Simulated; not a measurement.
# Calculations on Al₃Cu₂

### Relaxation

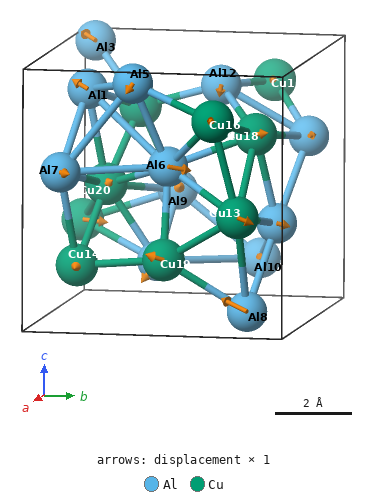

This is a relaxation of an amorphous cell of composition Al3Cu2 (coarse preliminary run). The starting structure is drawn; orange arrows show the displacements (the part carried along by the change of the cell is left out), at their true length.

The picture is a ball-and-stick view of the cell of the calculation, seen slightly off an axis.

Case: the last frame of the dynamics.

Method: DFT PBEsol, scalar-relativistic, plane waves, PAW. Settings: plane-wave cutoff 420 eV; k-point mesh 2 × 2 × 2; occupations gaussian; smearing width 0.1 eV; mesh shifted by (0.5, 0.5, 0.5); no spin polarisation; cell and atoms relaxed; force threshold 0.04 eV/Å; at most 70 steps.

### What happened in the run?

The atom that moves furthest relative to the cell is an Al atom (0.98 Å roughly along [−2 −3 1]). Largest moves by element: Al 0.98 Å, Cu 0.69 Å. Cell: a 6.895 → 6.124 Å (−11.2 %), b 6.976 → 7.900 Å (+13.2 %), c 7.003 → 6.237 Å (−10.9 %), α 89.9° → 78.9°, β 91.0° → 92.5°, γ 93.1° → 99.7°. Volume −13.2 %. Near-neighbour distances that change, for instance: Al–Al 4.462 → 2.886 Å, Al–Al 4.364 → 2.856 Å, Cu–Cu 4.204 → 2.837 Å, Al–Cu 3.918 → 2.605 Å. New near contacts form, among them: Al–Cu (3.43 → 2.48 Å), Cu–Cu (3.16 → 2.57 Å), Cu–Cu (3.31 → 2.50 Å), Cu–Cu (3.33 → 2.63 Å). Near contacts open, among them: Al–Cu (2.50 → 3.49 Å), Cu–Cu (2.60 → 3.50 Å). Bond angles that change, for instance: Cu–Al–Cu 172.6° → 116.2°, Al–Al–Cu 140.9° → 89.4°, Al–Al–Cu 80.8° → 122.1°. After 16 accepted moves (21 points after the start) the energy has fallen by 4.366 eV per cell of the calculation. The largest force component left free by the constraints goes from 0.61 to 0.022 eV/Å. Pressure: −7.60 GPa at the start and 0.04 GPa at the end. The line search rejected the trial steps at points 11, 14, 17 of the run, counted from 0. At 2 points the geometry stayed and the basis and grid were re-selected for the new cell (energy shift of 73.0 meV per cell of the calculation at most each time).

Limits of the set-up: the k-point mesh may be coarse for a cell with partly filled bands; the periodic images lie only 6.9 Å apart, so the values are limited by the cell's size.

### Dynamics

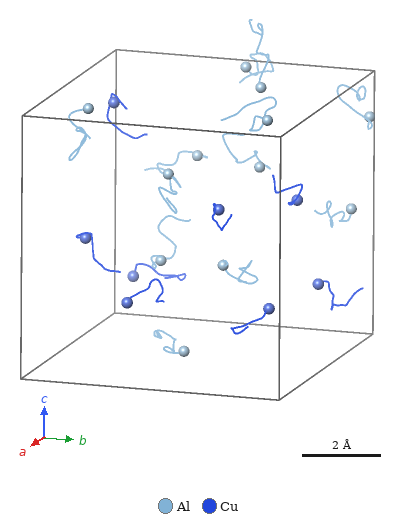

First-principles dynamics of an amorphous cell of composition Al₃Cu₂ (20 atoms in the cell), 336 fs long. Lines trace each atom's path, in the colour of its element; spheres stand at the starting positions. Seen slightly off an axis in the simulation cell.

All numbers below come from an electronic-structure code, DFT PBEsol, scalar-relativistic, plane waves, PAW. Run with plane-wave cutoff 420 eV; k-point mesh 1 × 1 × 1; Fermi-Dirac smearing 0.148 eV; volume 1.16 times that of the reference cell; set temperature 1720 K; time step 3 fs.

The input:
```yaml
crystal:
  lattice:
    - [6.892192, -0.185464, -0.060055]
    - [-0.185464, 6.973898, 0.006784]
    - [-0.060055, 0.006784, 7.002285]
  atoms:
    - { symbol: Al, position: [0.801331823, 0.1829124434, 0.9923453841] }
    - { symbol: Al, position: [0.0620042923, 0.9356786989, 0.4861432841] }
    - { symbol: Al, position: [0.031637407, 0.9935938008, 0.8327355061] }
    - { symbol: Al, position: [0.5668321733, 0.623787016, 0.3736513533] }
    - { symbol: Al, position: [0.026408249, 0.5115022429, 0.9817498313] }
    - { symbol: Al, position: [0.5317976136, 0.3966304744, 0.6929268205] }
    - { symbol: Al, position: [0.0102479991, 0.3201551237, 0.6255549206] }
    - { symbol: Al, position: [0.6838951445, 0.8338449925, 0.9701765088] }
    - { symbol: Al, position: [0.3692452025, 0.3111596241, 0.3171324558] }
    - { symbol: Al, position: [0.3483913068, 0.6863007655, 0.9988506563] }
    - { symbol: Al, position: [0.6024318791, 0.4871689995, 0.0448798047] }
    - { symbol: Al, position: [0.2261846184, 0.6395324361, 0.6620564944] }
    - { symbol: Cu, position: [0.7915406224, 0.8834256117, 0.2860073427] }
    - { symbol: Cu, position: [0.1153401077, 0.112820406, 0.1772628518] }
    - { symbol: Cu, position: [0.4238679589, 0.9406985356, 0.2915758787] }
    - { symbol: Cu, position: [0.8336920983, 0.7020968051, 0.6579310817] }
    - { symbol: Cu, position: [0.4352868528, 0.1494296827, 0.9206415811] }
    - { symbol: Cu, position: [0.4678053923, 0.8731381639, 0.6164071028] }
    - { symbol: Cu, position: [0.9118606308, 0.3778294846, 0.2982118478] }
    - { symbol: Cu, position: [0.6583459962, 0.123592218, 0.4598733144] }
  symmetry: { detect: false }
basis:
  ecutwfc: 420
  xc_grid: 1
kpoints:
  mp_grid: { grid: [1, 1, 1], shift: [0.25, 0.25, 0.25] }
hamiltonian:
  xc: pbesol
scf:
  occupations: { method: fermi_dirac, width: 0.1482 }
  lower_state_search: "off"
  convergence: { dr2_threshold: 1.0e-05 }
output:
  forces: true
  stress: true
md:
  timestep: 3.0
  n_steps: 112
  ensemble: nvt_langevin
  friction: 0.005
  temperature: 1720.0
  initial_velocities: maxwell_boltzmann
  seed: 51774
```

Launched with:
```bash
dft run input.yaml --threads 2 --pin off --max-ram 5120MiB --backend cpu --events-out ev --progress --plain --runs-dir out
```

> What do the traces tell about the motion?

Root-mean-square distances from the starting positions over the second half, with the common drift of all atoms taken out: Al 1.12 Å, Cu 1.08 Å. That is a large part of the typical shortest distance between atoms in the first frame, about 2.4 Å and still growing: the atoms leave their places as in a liquid.

Limits of the set-up: the k-point mesh may be coarse for a cell with partly filled bands; the periodic images lie only 6.9 Å apart, so the values are limited by the cell's size.

Cost: 8.5 min on 2 threads of Intel(R) Xeon(R) Processor @ 2.50GHz (Skylake/Cascade Lake), on a shared host, peak memory 0.55 GiB.

### Dynamics

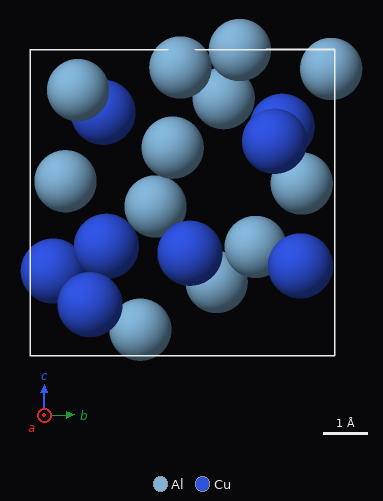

Starting frame of a dynamics run of an amorphous cell of composition Al3Cu2 (20 atoms in the cell). It starts from the last geometry of an earlier run, with fresh velocities. The picture is a spheres-only view of the simulation cell, seen along the a axis.

The calculation used DFT PBEsol, scalar-relativistic, plane waves, PAW.

Input
```yaml
crystal:
  lattice:
    - [6.892192, -0.185464, -0.060055]
    - [-0.185464, 6.973898, 0.006784]
    - [-0.060055, 0.006784, 7.002285]
  atoms:
    - { symbol: Al, position: [0.5869383187, 0.1535807017, 0.8642322489] }
    - { symbol: Al, position: [0.2144969685, 0.8880920476, 0.5581344178] }
    - { symbol: Al, position: [0.9989407166, 0.984696441, 0.9324111951] }
    - { symbol: Al, position: [0.5227593833, 0.7366434208, 0.3511892691] }
    - { symbol: Al, position: [0.9242417533, 0.4895630533, 0.9377741069] }
    - { symbol: Al, position: [0.6287706762, 0.4643591669, 0.6759949086] }
    - { symbol: Al, position: [0.8905548447, 0.1123858858, 0.5664304265] }
    - { symbol: Al, position: [0.6569334436, 0.6849021597, 0.9946179242] }
    - { symbol: Al, position: [0.2162272989, 0.407928061, 0.4838006662] }
    - { symbol: Al, position: [0.1272600854, 0.6086266098, 0.2367761369] }
    - { symbol: Al, position: [0.4036197253, 0.3582967865, 0.0812178842] }
    - { symbol: Al, position: [0.2547299727, 0.6317906534, 0.8374502399] }
    - { symbol: Cu, position: [0.9082444618, 0.88379881, 0.2890173003] }
    - { symbol: Cu, position: [0.8900133744, 0.19289943, 0.1632963782] }
    - { symbol: Cu, position: [0.1964684276, 0.0722423542, 0.2730923849] }
    - { symbol: Cu, position: [0.8563414845, 0.7988016992, 0.6962610662] }
    - { symbol: Cu, position: [0.2053474073, 0.2358476439, 0.791624536] }
    - { symbol: Cu, position: [0.4765815324, 0.8239277945, 0.7452461432] }
    - { symbol: Cu, position: [0.8087235595, 0.5210151288, 0.3308238109] }
    - { symbol: Cu, position: [0.5337739883, 0.2465495627, 0.3538302079] }
  symmetry: { detect: false }
basis:
  ecutwfc: 420
  xc_grid: 1
kpoints:
  mp_grid: { grid: [1, 1, 1], shift: [0.25, 0.25, 0.25] }
hamiltonian:
  xc: pbesol
scf:
  occupations: { method: fermi_dirac, width: 0.1069 }
  lower_state_search: "off"
  convergence: { dr2_threshold: 1.0e-05 }
output:
  forces: true
  stress: true
md:
  timestep: 3.0
  n_steps: 95
  ensemble: nvt_langevin
  friction: 0.005
  temperature: 1240.0
  initial_velocities: maxwell_boltzmann
  seed: 51775
```

Run as
```bash
dft run input.yaml --threads 2 --pin off --max-ram 5120MiB --backend cpu --events-out ev --progress --plain --runs-dir out
```

Question: What does the trajectory do?

Answer: The mean temperature in the second half is 1358 K (standard deviation 161 K). The potential energy still changes at the end, so equilibrium isn't shown. The potential energy in the second half lies on average 77.6 meV per atom below the first frame. The mean pressure there is −2.5 GPa. In the second half of the run the atoms are, in the root-mean-square, this far from where they began (common drift taken out): Cu 0.89 Å, Al 0.79 Å. Against the typical shortest distance between atoms in the first frame, about 2.3 Å these are large excursions, but over 285 fs one can't yet tell strong vibration from the start of diffusion.

Along the run (each row but the first and the last is the mean over the interval that it begins):

```json
{"time (fs)": "0.0", "potential energy (meV/atom)": "0.0", "T (K)": "1178", "p (GPa)": "-1.4"}
{"time (fs)": "27.0", "potential energy (meV/atom)": "-86.7", "T (K)": "1631", "p (GPa)": "-2.2"}
{"time (fs)": "54.0", "potential energy (meV/atom)": "-80.0", "T (K)": "1574", "p (GPa)": "-1.5"}
{"time (fs)": "81.0", "potential energy (meV/atom)": "-91.6", "T (K)": "1429", "p (GPa)": "-2.6"}
{"time (fs)": "108.0", "potential energy (meV/atom)": "-134.2", "T (K)": "1619", "p (GPa)": "-3.9"}
{"time (fs)": "135.0", "potential energy (meV/atom)": "-73.0", "T (K)": "1390", "p (GPa)": "-1.8"}
{"time (fs)": "162.0", "potential energy (meV/atom)": "-75.4", "T (K)": "1311", "p (GPa)": "-1.6"}
{"time (fs)": "189.0", "potential energy (meV/atom)": "-62.3", "T (K)": "1157", "p (GPa)": "-1.9"}
{"time (fs)": "216.0", "potential energy (meV/atom)": "-95.0", "T (K)": "1513", "p (GPa)": "-3.0"}
{"time (fs)": "243.0", "potential energy (meV/atom)": "-82.6", "T (K)": "1398", "p (GPa)": "-3.2"}
{"time (fs)": "270.0", "potential energy (meV/atom)": "-88.7", "T (K)": "1458", "p (GPa)": "-3.6"}
```

The paths of the atoms:

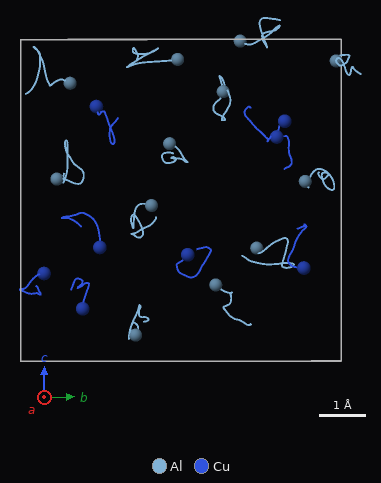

Limits of the set-up: the k-point mesh may be coarse for a cell with partly filled bands; the periodic images lie only 6.9 Å apart, so the values are limited by the cell's size.
